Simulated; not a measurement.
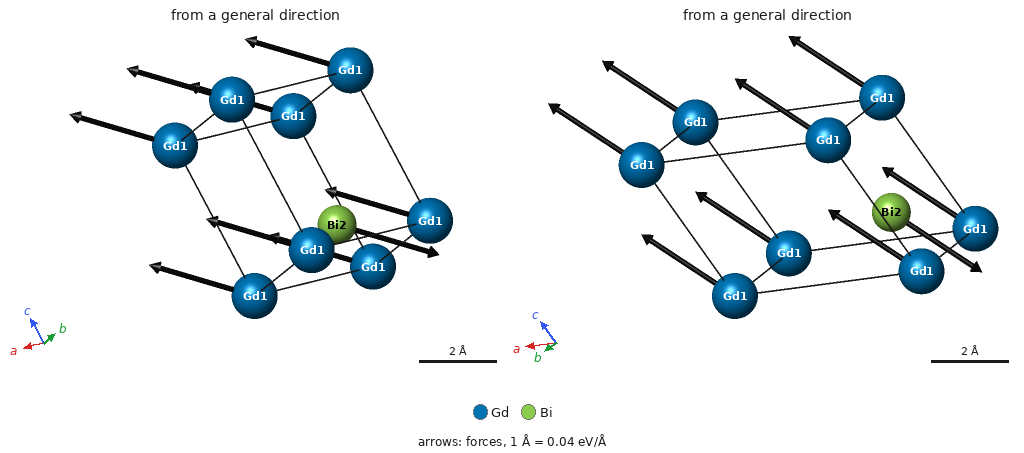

The structure above is drawn in spheres-only style and viewed from two general directions. The simulation cell is drawn as a box. The arrows are the computed forces on the atoms.

System: GdBi. Theory: DFT HSE06, scalar-relativistic, plane waves, PAW. Numerical settings: a 420 eV plane-wave basis, k-points on a 4×4×4 grid, Gaussian smearing of 0.05 eV, collinear spins.

Judging by the arrows, is the geometry relaxed?

Answer. No. The atoms still feel forces of up to about 0.096 eV/Å, above a usual threshold of 0.01 to 0.03 eV/Å.

Which atom is pushed hardest?

Answer. Gd1 and Bi2, about 0.096 eV/Å.

The model was built from a structure type filled with these elements by a generator (whether the compound takes this form wasn't checked). The cell was then strained or its atoms displaced on purpose. A calculation with the program used it as input.

Cost: the HSE06 single point behind this (2 atoms in its input) took 1.7 min on 4 threads (processor not recorded). The program was a development build.
